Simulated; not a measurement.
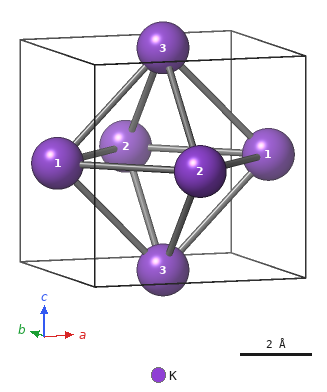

Solid K (a generated structure, set up in Pm-3m), before the relaxation. A ball-and-stick model of the cell of the calculation, seen slightly off an axis.

Computed with DFT PBE, scalar-relativistic, plane waves, PAW.

Input file:
```yaml
crystal:
  lattice:
    - [6.3368088297, 0.0, 0.0]
    - [0.0, 6.3368088297, 0.0]
    - [0.0, 0.0, 6.3368088297]
  atoms:
    - { symbol: K, position: [0.0, 0.5, 0.5] }
    - { symbol: K, position: [0.5, 0.0, 0.5] }
    - { symbol: K, position: [0.5, 0.5, 0.0] }
basis:
  ecutwfc: 420
kpoints:
  mp_grid: { grid: [8, 8, 8] }
hamiltonian:
  xc: pbe
scf:
  occupations: { method: gaussian, width: 0.1 }
output:
  forces: true
  stress: true
  eigenvalues: true
relax:
  adjacent_minimum: "off"
  f_tol: 0.01
  max_steps: 80
  cell: { stress_tol: 0.05 }
```

Command:
```bash
dft run input.yaml --threads 1 --pin off --max-ram 2048MiB --backend cpu --events-out ev --progress --plain --runs-dir out
```

> Predict the outcome.

The atoms keep their places relative to the cell (all moves are under 0.005 Å). The volume changes by +2.3 %, with a = b = c 6.337 → 6.385 Å (+0.8 %). Near-neighbour distances that change, for instance: K1–K2 4.481 → 4.515 Å. The space group stays Pm-3m (No. 221). Over 2 accepted moves (3 points after the start) the energy falls by 0.4 meV per atom. All forces vanish by symmetry, so only the cell relaxes. The pressure goes from 0.06 to 0.00 GPa. At 1 point the geometry stayed and the basis and grid were re-selected for the new cell (energy shift of less than 0.05 meV per atom at most each time).

The structure at the end:

```
CELL_PARAMETERS angstrom
6.38518 0.00000 0.00000
0.00000 6.38518 0.00000
0.00000 0.00000 6.38518
ATOMIC_POSITIONS crystal
K 0.00000 0.50000 0.50000
K 0.50000 0.00000 0.50000
K 0.50000 0.50000 0.00000
```

Cost: the PBE cell relaxation behind this (3 atoms in its input) took 17 s (wall time) on one thread of Intel Xeon 6975P-C (Granite Rapids), with a peak memory of 0.54 GiB. The host was shared, and the program was a development build.
